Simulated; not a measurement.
Consider Pt.

```cif
data_structure
_symmetry_space_group_name_H-M 'P 1'
_symmetry_Int_Tables_number 1
_cell_length_a 5.4944
_cell_length_b 5.4944
_cell_length_c 5.4944
_cell_angle_alpha 90.000
_cell_angle_beta 90.000
_cell_angle_gamma 90.000
_cell_volume 165.87
loop_
_atom_site_label
_atom_site_type_symbol
_atom_site_fract_x
_atom_site_fract_y
_atom_site_fract_z
_atom_site_occupancy
Pt1 Pt 0.75000 0.25000 0.25000 1
Pt2 Pt 0.25000 0.75000 0.25000 1
Pt3 Pt 0.25000 0.25000 0.75000 1
Pt4 Pt 0.75000 0.75000 0.75000 1
Pt5 Pt 0.50000 0.00000 0.00000 1
Pt6 Pt 0.00000 0.50000 0.00000 1
Pt7 Pt 0.00000 0.00000 0.50000 1
Pt8 Pt 0.50000 0.50000 0.50000 1
```

Space group Fd-3m; set up as Pt, diamond; a generated structure, not necessarily the stable one; changed on purpose from its base cell (volume × 0.92); computed pressure about 15 GPa in this cell.

Computed with an electronic-structure code, DFT, LDA (PW92), plane waves (420 eV) with PAW, scalar-relativistic.

Predict the valence pseudo-density and electron localisation function between the atoms.

Answer. Pt–Pt (2.38 Å): ρ is about 0.81 e/Å³ halfway; the ELF is about 0.30 at the midpoint.

Metal or insulator at this level of theory?

Answer. It has no gap at the Fermi level at this level of theory.

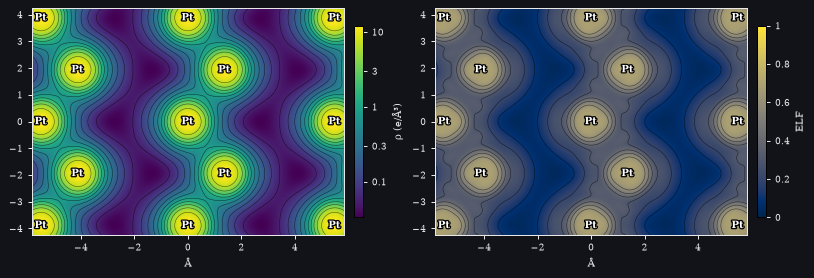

Computed valence pseudo-density and electron localisation function on the (101) plane of the conventional cell, in this order. 

In a PAW calculation such maps are meaningful between the atoms, not at the nuclei.

Run time: the run behind this (2 atoms in its input) needed 2.5 s (wall time) on 2 threads (processor not recorded). The program was a development build.
